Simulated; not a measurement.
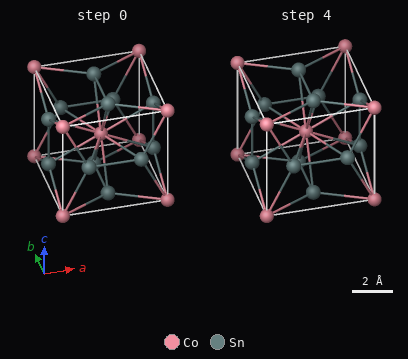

The structure of solid CoSn₃ (built on the A15 type) (coarse preliminary run) before (left) and after (right) a relaxation, at one scale.

The picture is a ball-and-stick view of the cell of the calculation, seen from a free direction.

Case: A15 type (Pm-3n, No. 223).

Theory: DFT r2SCAN, scalar-relativistic, plane waves, PAW.

The input:
```yaml
crystal:
  lattice:
    - [5.5233794939, 0.0, 0.0]
    - [0.0, 5.5233794939, 0.0]
    - [0.0, 0.0, 5.5233794939]
  atoms:
    - { symbol: Co, position: [0.0, 0.0, 0.0], spin: 2.02 }
    - { symbol: Co, position: [0.5, 0.5, 0.5], spin: 2.02 }
    - { symbol: Sn, position: [0.0, 0.5, 0.25] }
    - { symbol: Sn, position: [0.0, 0.5, 0.75] }
    - { symbol: Sn, position: [0.25, 0.0, 0.5] }
    - { symbol: Sn, position: [0.75, 0.0, 0.5] }
    - { symbol: Sn, position: [0.5, 0.75, 0.0] }
    - { symbol: Sn, position: [0.5, 0.25, 0.0] }
basis:
  ecutwfc: 500
kpoints:
  mp_grid: { grid: [4, 4, 4] }
hamiltonian:
  xc: r2scan
scf:
  occupations: { method: gaussian, width: 0.1 }
  lower_state_search: "off"
output:
  forces: true
  stress: true
  eigenvalues: true
  populations: true
magnetization:
  spin_polarized: true
relax:
  adjacent_minimum: "off"
  f_tol: 0.04
  max_steps: 70
  cell: { stress_tol: 0.4 }
```

Run as
```bash
dft run input.yaml --threads 1 --pin off --max-ram 3072MiB --backend cpu --events-out ev --progress --plain --runs-dir out
```

Q: Describe what moved and what it gained.

A: The energy falls by 26.2 meV per atom in 3 accepted moves (4 points after the start). All forces vanish by symmetry, so only the cell relaxes. Pressure: 5.34 GPa at the start and −0.06 GPa at the end. At 1 point the geometry stayed and the basis and grid were re-selected for the new cell (energy shift of 0.6 meV per atom at most each time). The atoms keep their places relative to the cell (all moves are under 0.005 Å). The volume changes by +8.5 %, with a = b = c 5.523 → 5.676 Å (+2.8 %). Among the contacts that change: Co1–Sn3 3.088 → 3.173 Å, Sn3–Sn4 2.762 → 2.838 Å. The space group stays Pm-3n (No. 223). Cost: 2.6 min on 1 thread of Intel(R) Xeon(R) 6975P-C (Granite Rapids) (shared host), peak memory 1.1 GiB.
